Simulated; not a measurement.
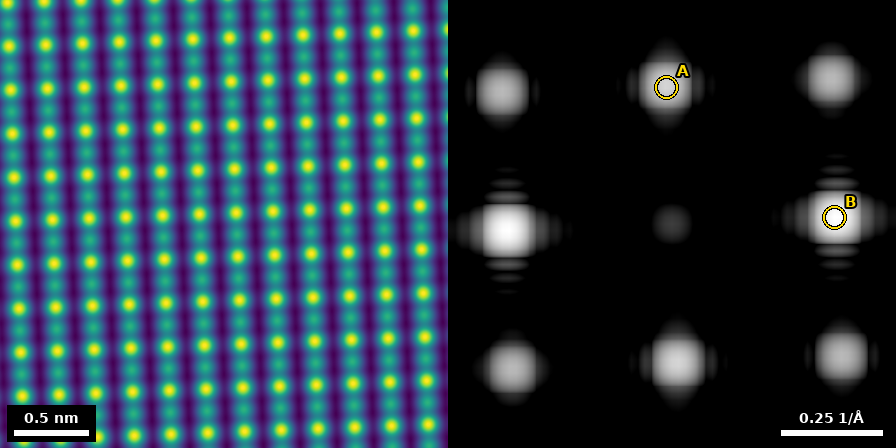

Dark-field STEM-like image of Cd (P6/mmm, No. 191) along [210]. Simulation: incoherent imaging, intensity Z^1.7 per atom, probe width 0.99 Å, thin sample. The probe carries 25 % of its weight in a tail 2.5 times as wide. The display is stretched by a gamma of 0.65; percentages refer to the linear signal. Structure used: the input geometry of a calculation; the starting structure was generated, so it need not be a known form of this composition.

The right panel is the modulus of the image's Fourier transform on a logarithmic scale.

a = 4.926 Å, b = 4.926 Å, c = 2.931 Å, α = 90.00°, β = 90.00°, γ = 120.00°

Index the marked spots and give their plane spacings (the zone axis points at the viewer; indices equivalent by symmetry, or all signs reversed, are as good).

A: (0 0 -1), d = 2.93 Å; B: (1 -2 0), d = 2.46 Å. A and B enclose 90°, and every spot obeys the zone law hu + kv + lw = 0 for [210].

Run time: the run behind this (3 atoms in its input) took 6.5 s of wall time on 2 threads (processor not recorded). The program was a development build.
